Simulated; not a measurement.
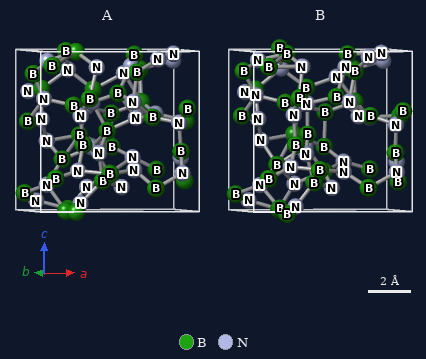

Two geometries of an amorphous cell of composition B$_{32}$N$_{32}$, drawn at one scale. One is the start of a relaxation, the other its converged end. A ball-and-stick model of the cell of the calculation (origin shifted), seen from a free direction.

These are results of an electronic-structure code, DFT, PBEsol, PAW, plane waves, not measurements. Set-up: plane-wave cutoff 420 eV; k-point mesh 1 × 1 × 1; no spin polarisation; atoms relaxed in a fixed cell; force threshold 0.03 eV/Å; at most 80 steps.

### Which of the two is the end point?

Structure B is the relaxed one. The energy falls by 142 meV per atom in 18 geometry steps. Largest force component: 4.2 eV/Å at the start, 0.021 eV/Å at the end. The atom that moves furthest is a B atom (0.64 Å roughly along [−3 1 −1]). Largest moves by element: B 0.64 Å, N 0.48 Å. The cell stays as it was. Some distances before and after: B–N 1.564 → 2.662 Å, B–N 2.415 → 1.625 Å, B–N 2.190 → 1.682 Å, B–B 2.106 → 2.482 Å. New near contacts form: B–N (2.41 → 1.62 Å). Near contacts open: B–N (1.56 → 2.66 Å). Among the angles between lasting bonds that change: B–N–N 111.8° → 133.0°, B–N–B 85.3° → 104.5°, N–B–N 93.2° → 112.0°.

Limits of the set-up: the periodic images lie only 7.8 Å apart, so the values are limited by the cell's size.

The PBEsol relaxation behind this (64 atoms in its input) took 12 s of wall time on one NVIDIA GB300 GPU, with 8 threads of Arm Neoverse V2. The host was shared, so the time is rough. The program was a development build.
